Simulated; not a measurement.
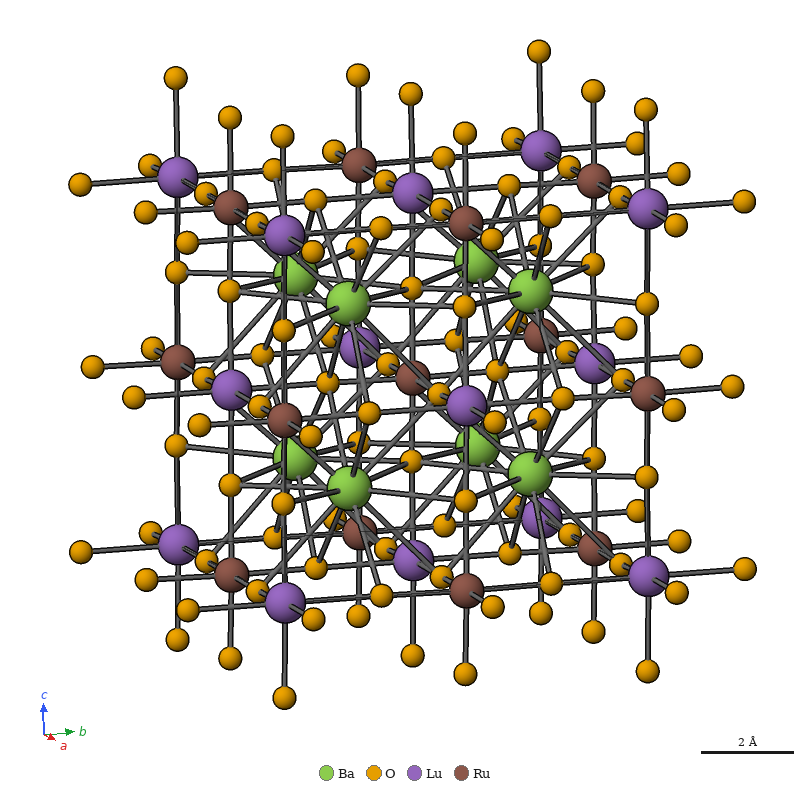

Drawn in the ball-and-stick manner and seen slightly off an axis. One drawn cell (a repeat of the simulation cell) is outlined, and atoms on its boundary appear in each equivalent place. A few atoms beyond the faces are included.

Cell dimensions are a = 8.21 Å, b = 8.28 Å, c = 8.17 Å, α = 88.43°, β = 90.40°, γ = 88.91°.

The composition is Ba2LuRuO6.

> What is Ru bonded to?

Each Ru has six O in a distorted octahedral arrangement at about 1.9 to 2.0 Å.

> Which atoms are bonded to O?

Four Ba, one Lu and one Ru in a distorted octahedral arrangement (about 2.8 to 3.0 Å to Ba, 2.1 to 2.2 Å to Lu, 1.9 to 2.0 Å to Ru).

> Describe the bonded network.

The bonds build a three-dimensional framework.

> What structure would it have without the distortion?

It is a distorted form of a face-centred cubic structure, space group Fm-3m (No. 225) within 0.45 Å: double perovskite (elpasolite, K₂NaAlF₆ type).

Where the cell comes from: a known structure type with the cell strained and the atoms shaken on purpose. No relaxation was applied. A calculation with the program used it as input.

At this level of theory the cell isn't at rest (force components up to 1.8 eV/Å), so its distances can differ from those at equilibrium, the more so the softer the solid.

Cost: the run behind this (10 atoms in its input) took 50 s (wall time) on 2 threads of Arm Neoverse N1, with a peak memory of 0.59 GiB. Command: `dft run input.yaml --threads 2 --pin off --max-ram 2560MiB --backend cpu --events-out ev --progress --plain --runs-dir out`. The host was shared with other jobs. The program was a development build.
